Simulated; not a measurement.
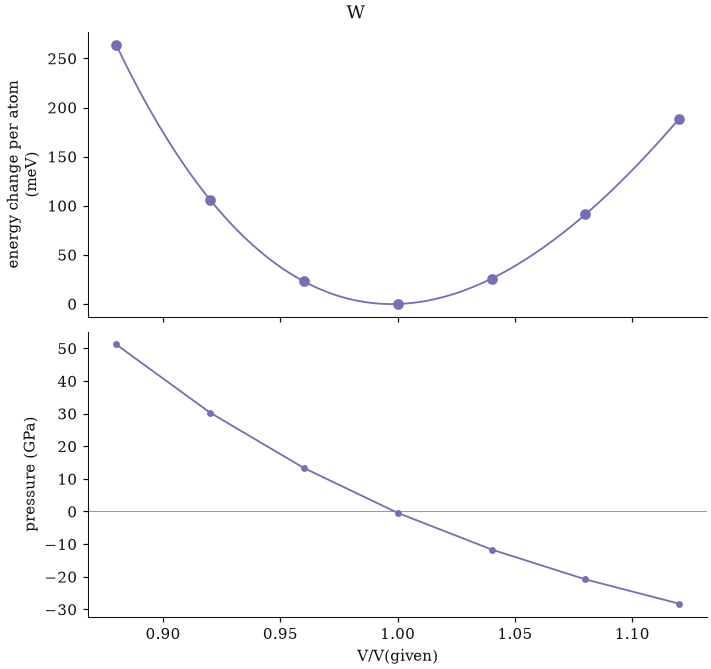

The plot gives the computed energy change per atom and pressure against V/V(given) for W, space group Fm-3m (No. 225).

Cell as given: a = 2.810 Å, b = 2.810 Å, c = 2.810 Å, α = 60.00°, β = 60.00°, γ = 60.00°; 1 atom.

Computed with an electronic-structure code: plane-wave DFT, scalar-relativistic PAW made under PBE with cores redone for the functional, no dispersion; the given relaxed cell is scaled uniformly, energy at zero smearing counts from the unscaled cell, pressure at the given Fermi-Dirac smearing is positive in compression. Level: LDA, no spin polarisation.

wave cutoff 420 eV; smearing width 0.1 eV; k mesh 15×15×15.

V(given) is 15.69 Å³/atom.

What equilibrium volume and bulk modulus follow from the curve?

A third-order Birch–Murnaghan fit gives V0 = 15.65 Å³/atom, B0 = 314 GPa and B′ = 4.2.

How does the pressure vary with V/V(given)?

It falls from 51.18 GPa at V/V(given) 0.88 to −28.26 GPa at 1.12, and changes sign near 1.00.

The computed values:

```csv
V/V(given),energy change per atom (meV),pressure (GPa)
0.88,264,51.18
0.92,106,30.30
0.96,23,13.33
1.00,0,-0.43
1.04,26,-11.65
1.08,91,-20.80
1.12,189,-28.26
```

Timing: 7 timed runs behind this took 0.7 to 0.91 s of wall time each (median 0.71 s), on 2 threads (processor not recorded). The program was a development build.
